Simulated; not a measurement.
Band-structure calculation of Au

- system: Au (I4₁/amd, 2 atoms in the cell)
- method: DFT, PBE, PAW with the program's default frozen-core files, scalar-relativistic, no spin polarisation

It belongs to a series of runs on one base structure; here: volume scaled by 0.92, PAW files. Figures and captions count atoms from 1; the log counts them from 0 in places.

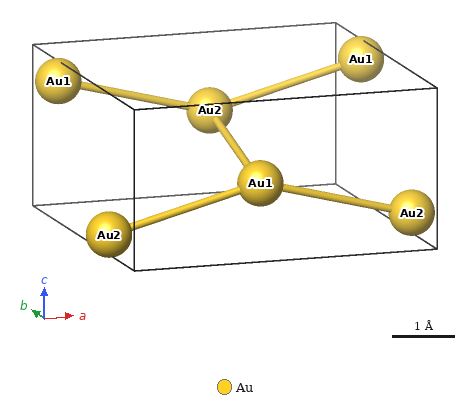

The structure as given in the input (ball-and-stick view of the cell 2 times as large as that of the calculation, set on its symmetry axes, seen slightly off an axis; atoms are numbered from 1 in the order of the input). Near neighbours in the crystal (not all of them lie inside the picture): Au has 6 Au at 2.68 to 2.69 Å.

Input:
```yaml
crystal:
  lattice:
    - [-2.5984736751, 2.5984736751, 1.3435004063]
    - [2.5984736751, -2.5984736751, 1.3435004063]
    - [2.5984736751, 2.5984736751, -1.3435004063]
  atoms:
    - { symbol: Au, position: [-0.375, -0.125, -0.25] }
    - { symbol: Au, position: [0.375, 0.125, 0.25] }
kpoints:
  mp_grid: { grid: [17, 17, 17] }
  band_path:
    path:
      - [0.0, 0.0, 0.0]
      - [0.0, 0.0, 0.5]
      - [-0.5, 0.5, 0.5]
      - [0.0, 0.0, 0.0]
      - [0.3168311555, 0.3168311555, -0.3168311555]
      - [-0.3168311555, 0.6831688445, 0.3168311555]
      - [-0.5, 0.5, 0.5]
      - [0.0, 0.0, 0.5]
      - [0.25, 0.25, 0.25]
    npoints: 8
scf:
  occupations: { method: fermi_dirac, width: 0.1 }
hamiltonian:
  xc: pbe
  pseudopotentials: { kind: paw }
output:
  forces: true
  stress: true
  eigenvalues: true
  populations: true
  dos: { projected: true, de: 0.2, e_range: [-14, 8] }
```

Launch command:
```bash
dft run input.yaml --threads 1 --pin off --max-ram 2048MiB --backend cpu --events-out ev --progress --plain --runs-dir out
```

Log:
```
Engine: dft, x86_64-unknown-linux-gnu
Pseudopotentials: kind: paw
Pseudopotential: Au, paw, valence charge 19, recommended cutoff 420 eV (normal), Au.paw
Functional definition: PBE
  parameter kappa = 0.804
  parameter beta = 0.06672455060314922
  exchange = pbe_x(kappa = kappa, mu = beta*pi^2/3)
  correlation = pbe_c(beta = beta)
Crystal: 2 atoms, lattice volume = 36.286 Å³
Basis set: ecut = 420 eV, 717 PW (Γ), exchange–correlation on 54×54×54 points (8 copies of the dense FFT grid, shifted against one another)
Bands: 23, of which v1, the nominal top of the filled ones, is band 19 counted from 1 (18 counted from 0)
Symmetry: 16 space group operations
Space group: I41/amd (ITA 141), of the structure as read, at distance tolerance 3.3e-5 Å
k-points: 405 of 4913
Non-local potential: Au, projectors of the file, l = 0: 3, l = 1: 2, l = 2: 2, l = 3: 1
PAW form: soft (Blöchl's): semilocal exchange-correlation on the pseudo side does not see the compensation charge
PAW one-centre angular grid: Au, 590 points (default); XC on 64 Gauss nodes
Initial density: superposition of atomic densities (neutral atoms: chi_scale 0, normalization atom), corrected by the library's trained network
Initial wavefunctions: pseudopotential atomic-orbital guess
Functional: x = pbe(κ = 0.804, μ = 0.2195149727645171), c = pbe(β = 0.06672455060314922)
SCF iter   1: F=—  HF=-26298.253393 eV  |F-HF|=—  |Δ(HF+E_count)|=         —  Δρ=2.35e-3  dr2=5.57e-4  ethr=1.77e-3  ⟨swp⟩=4.9  Hψ=35331  notcnv=0
preconditioner: auto → Kerker (q_TF=auto, 2.749 Å⁻¹)  [metal: Δε(μ)=0.032 eV  Ē_g=10.586 eV  σ=0.100 eV  W_gap=0.08  n_scr=16 (ndim 8)  ℏωp=28.9 eV  f_vac=0.000  D(μ)=0.49/eV (n_scr^D=0)]
SCF iter   2: F=—  HF=-26298.255109 eV  |F-HF|=—  |Δ(HF+E_count)|=   1.72e-3  Δρ=1.39e-3  dr2=1.96e-4  ethr=1.47e-6  ⟨swp⟩=3.3  Hψ=23454  notcnv=0
SCF iter   3: F=—  HF=-26298.255329 eV  |F-HF|=—  |Δ(HF+E_count)|=   2.20e-4  Δρ=1.58e-4  dr2=6.02e-6  ethr=5.16e-7  ⟨swp⟩=2.1  Hψ=13245  notcnv=0
SCF iter   4: F=—  HF=-26298.255329 eV  |F-HF|=—  |Δ(HF+E_count)|=   3.77e-7  Δρ=6.74e-5  dr2=1.08e-6  ethr=1.58e-8  ⟨swp⟩=2.6  Hψ=15689  notcnv=0
iter 5 did not close the SCF: its close was put off for the readings that it lacked (scf_convergence_deferred on its scf_iter line)
SCF iter   5: F=-26298.255329 eV  HF=-26298.255329 eV  |F-HF|=5.64e-9  |Δ(HF+E_count)|=   2.08e-7  Δρ=1.29e-5  dr2=5.37e-8  ethr=2.83e-9  ⟨swp⟩=2.6  Hψ=15154  notcnv=0
SCF iter   6: F=-26298.255329 eV  HF=-26298.255329 eV  |F-HF|=1.19e-9  |Δ(HF+E_count)|=   1.02e-8  Δρ=3.97e-6  dr2=4.10e-9  ethr=1.41e-10  ⟨swp⟩=2.8  Hψ=29763  notcnv=0
SCF 1 converged in 6 iterations: F = -26298.255329 eV  dr2 = 4.10e-9
  greatest PAW one-centre occupation: 1.000 electrons in one spin orbital (limit 2), on the Au atom at site 1 (counted from 0), in its partial waves of l = 0
NSCF: frozen V_eff on 65 k-points
SCF converged after 6 iterations
Free energy (F): -26298.255329 eV
Harris-Foulkes:  -26298.255329 eV  (|F-HF|=1.19e-9)
Internal energy: -26298.239071 eV  (E = F + TS)
E sigma→0 (E₀):  -26298.247200 eV
Entropy (-TS):   -0.016258 eV (-8.129 meV/atom)
Fermi energy:    18.851848 eV
--- Per-component energies (eV) ---
  E_band       = -473.556449
  E_kinetic    = 1211.785485
  E_local      = -3714.096204  (includes V_loc(G=0)·N_el)
  E_nonlocal   = 147.572207
  E_hartree    = 1577.931598
  E_xc         = -456.786075
  E_vxc        = -551.490896  (∫ρ·V_xc dr)
  E_paw        = -19413.329269  (= ΣΔE_a)
  E_vpaw       = -723.195728  (= ΣTr[D̂ρ^β])
  E_aug_tail   = 0.002745  (compensation charges beyond the density's cutoff)
  E_ewald      = -5651.319557
  E_smearing   = -0.016258  (= −TS)
  E_closure    = 0.000000  (closes the sum)
  Σ components = -26298.255329   (vs F -26298.255329, Δ=0.00e0)
--- Forces (eV/Å), atoms counted from 1 ---
  atom   1  Au    -0.00000000     0.00000000    -0.00000000
  atom   2  Au     0.00000000     0.00000000     0.00000000
  max |Σ_I F_I| component: 4.16e-17 eV/Å
--- Stress (GPa, compression-positive) ---
       12.251296      -0.000000      -0.000000
       -0.000000      12.251296       0.000000
       -0.000000       0.000000      12.211514
  P = ⅓ Tr σ = 12.2380 GPa (122.380 kbar)
--- Band table (eV; the first three rows and the last of 405) ---
  k-point 0: bands = ["-86.4160", "-86.3910", "-37.9681", "-37.9681", "-37.7540", "-37.7505", "-37.7359", "-37.7359", "9.7221", "12.3855", "12.6532", "12.7004", "13.2003", "16.1741", "16.1741", "16.2159", "16.2159", "17.1322", "18.0752", "22.6566", "22.6566", "26.4520", "31.3302"]
  k-point 1: bands = ["-86.4158", "-86.3912", "-37.9664", "-37.9663", "-37.7570", "-37.7503", "-37.7380", "-37.7348", "9.7701", "12.4161", "12.6750", "12.6933", "13.1947", "16.1637", "16.1794", "16.2243", "16.2262", "17.1023", "17.9673", "22.2575", "22.8213", "26.8022", "31.4202"]
  k-point 2: bands = ["-86.4152", "-86.3919", "-37.9614", "-37.9608", "-37.7646", "-37.7497", "-37.7442", "-37.7331", "9.9124", "12.5027", "12.6766", "12.7406", "13.1800", "16.1252", "16.1929", "16.2457", "16.2561", "17.0159", "17.6940", "21.3600", "23.2708", "27.5236", "31.7212"]
  k-point 404: bands = ["-86.4036", "-86.4034", "-37.9959", "-37.9940", "-37.7535", "-37.7526", "-37.7148", "-37.7135", "11.9391", "11.9701", "13.2732", "13.2855", "15.4322", "15.5157", "16.2926", "16.2990", "16.3557", "16.3638", "17.5206", "17.7668", "21.0255", "21.2304", "35.3174"]
--- Löwdin populations: 2 sites ---
  site symbol       q [e]
     0     Au     18.8494
     1     Au     18.8494
  spilling = 0.007926 (of n_electrons = 38.000000)
```

File dos.tsv:
```
# E-E_F[eV]	g_bin_mean(E)[states/eV]	N(E)
# format = dft-dos/2
# fermi_ev = 18.851848
# fermi_mp_grid = 17 17 17
# fermi_mp_shift = 0 0 0
# tetrahedron_fermi_ev = 18.846049
# g_bin_mean(E): the states in a bin one row spacing wide, centred on E, divided by that spacing. States that the method places at a single energy (under output.dos.method: tetrahedron, those of a tetrahedron whose four corners have one energy) are counted whole in the row whose bin holds that energy (on the edge of two bins, in the lower row). The sum of g_bin_mean over a run of rows, times the row spacing, is the number of states from half a spacing under the first of them to half a spacing over the last (a plain sum, not the trapezoid rule).
-14.000000	0.000000e0	1.600000e1
-13.800000	0.000000e0	1.600000e1
-13.600000	0.000000e0	1.600000e1
-13.400000	0.000000e0	1.600000e1
-13.200000	0.000000e0	1.600000e1
-13.000000	0.000000e0	1.600000e1
-12.800000	0.000000e0	1.600000e1
-12.600000	0.000000e0	1.600000e1
-12.400000	0.000000e0	1.600000e1
-12.200000	0.000000e0	1.600000e1
-12.000000	0.000000e0	1.600000e1
-11.800000	0.000000e0	1.600000e1
-11.600000	0.000000e0	1.600000e1
-11.400000	0.000000e0	1.600000e1
-11.200000	0.000000e0	1.600000e1
-11.000000	0.000000e0	1.600000e1
-10.800000	0.000000e0	1.600000e1
-10.600000	0.000000e0	1.600000e1
-10.400000	0.000000e0	1.600000e1
-10.200000	0.000000e0	1.600000e1
-10.000000	0.000000e0	1.600000e1
-9.800000	0.000000e0	1.600000e1
-9.600000	0.000000e0	1.600000e1
-9.400000	0.000000e0	1.600000e1
-9.200000	3.769845e-4	1.600000e1
-9.000000	5.269191e-2	1.600374e1
-8.800000	9.858480e-2	1.601938e1
-8.600000	1.322819e-1	1.604280e1
-8.400000	1.650775e-1	1.607254e1
-8.200000	1.974049e-1	1.610869e1
-8.000000	2.329096e-1	1.615168e1
-7.800000	2.738348e-1	1.620208e1
-7.600000	3.241788e-1	1.626164e1
-7.400000	3.892206e-1	1.633250e1
-7.200000	4.825508e-1	1.641871e1
-7.000000	6.453524e-1	1.652818e1
-6.800000	8.817792e-1	1.668615e1
-6.600000	1.137732e0	1.688151e1
-6.400000	2.865489e0	1.716383e1
-6.200000	4.666724e0	1.800891e1
-6.000000	4.591054e0	1.897165e1
-5.800000	3.697154e0	1.981461e1
-5.600000	5.269094e0	2.064013e1
-5.400000	5.857828e0	2.181676e1
-5.200000	5.635134e0	2.298084e1
-5.000000	3.680190e0	2.391876e1
-4.800000	2.241542e0	2.451693e1
-4.600000	2.317695e0	2.490542e1
-4.400000	3.439349e0	2.551199e1
-4.200000	3.633124e0	2.621055e1
-4.000000	3.860888e0	2.697103e1
-3.800000	2.966367e0	2.768168e1
-3.600000	3.595945e0	2.829629e1
-3.400000	3.098035e0	2.897033e1
-3.200000	4.680410e0	2.974393e1
-3.000000	4.760274e0	3.069836e1
-2.800000	5.197182e0	3.167865e1
-2.600000	5.466384e0	3.280059e1
-2.400000	4.223965e0	3.374256e1
-2.200000	3.588440e0	3.454465e1
-2.000000	3.551014e0	3.523726e1
-1.800000	2.813653e0	3.588021e1
-1.600000	2.191451e0	3.636784e1
-1.400000	1.949675e0	3.677978e1
-1.200000	1.615667e0	3.714036e1
-1.000000	9.865060e-1	3.741079e1
-0.800000	6.356015e-1	3.755862e1
-0.600000	5.617612e-1	3.767493e1
-0.400000	5.472916e-1	3.778521e1
-0.200000	5.443470e-1	3.789421e1
0.000000	5.462044e-1	3.800317e1
0.200000	5.481358e-1	3.811285e1
0.400000	5.527577e-1	3.822234e1
0.600000	5.964977e-1	3.833534e1
0.800000	6.140207e-1	3.846003e1
1.000000	5.637354e-1	3.857751e1
1.200000	5.239115e-1	3.868638e1
1.400000	4.822963e-1	3.878720e1
1.600000	4.366885e-1	3.887873e1
1.800000	4.161048e-1	3.896415e1
2.000000	3.953420e-1	3.904406e1
2.200000	4.817985e-1	3.912672e1
2.400000	6.023536e-1	3.924027e1
2.600000	5.705237e-1	3.935861e1
2.800000	5.623934e-1	3.947094e1
3.000000	5.995034e-1	3.958363e1
3.200000	7.357088e-1	3.971648e1
3.400000	7.063461e-1	3.986745e1
3.600000	7.089964e-1	4.000519e1
3.800000	7.096015e-1	4.014822e1
4.000000	7.047914e-1	4.029082e1
4.200000	6.869862e-1	4.042882e1
4.400000	6.931888e-1	4.056696e1
4.600000	6.946660e-1	4.070562e1
4.800000	6.927517e-1	4.084451e1
5.000000	7.136647e-1	4.098445e1
5.200000	7.209459e-1	4.112877e1
5.400000	7.014229e-1	4.127061e1
5.600000	7.190394e-1	4.141248e1
5.800000	7.243416e-1	4.155717e1
6.000000	7.424724e-1	4.170290e1
6.200000	8.152743e-1	4.185664e1
6.400000	9.462963e-1	4.203473e1
6.600000	8.181281e-1	4.221644e1
6.800000	7.474587e-1	4.236894e1
7.000000	7.053724e-1	4.251586e1
7.200000	6.562636e-1	4.265089e1
7.400000	6.163752e-1	4.278040e1
7.600000	5.270890e-1	4.289324e1
7.800000	4.904901e-1	4.299412e1
8.000000	4.851745e-1	4.309147e1
```

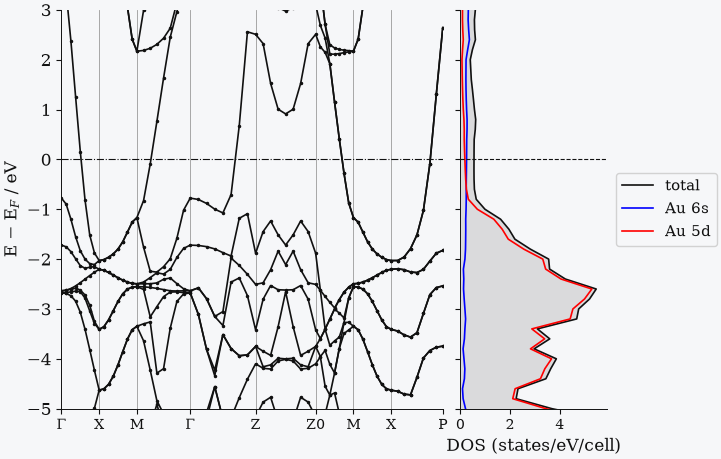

Band structure along Γ–X–M–Γ–Z–Z0–M–X–P and density of states (projected on Löwdin-orthogonalised atomic shells), with energies from the Fermi level. Bands cross the Fermi level: a metal at this level of theory.

Key numbers:

| quantity | value |
| --- | --- |
| outcome | converged |
| space group (tolerance 0.01 Å) | I4₁/amd (141) |
| electrons treated | 38 |
| free energy | −26298.2553 eV |
| Fermi energy | 18.852 eV |
| pressure | 12.24 GPa |
| electronic character | metal |
| largest force (length of the vector) | under 0.001 eV/Å |
| hardware | 1 thread of Intel Xeon (Granite Rapids), 64 GiB of memory available, shared host |
| wall time | 12 s |
| peak memory | 0.56 GiB |

Spin–orbit coupling is left out, which matters for Au. The cell is under a pressure of 12.2 GPa at this level, so it is not at its volume of zero pressure.
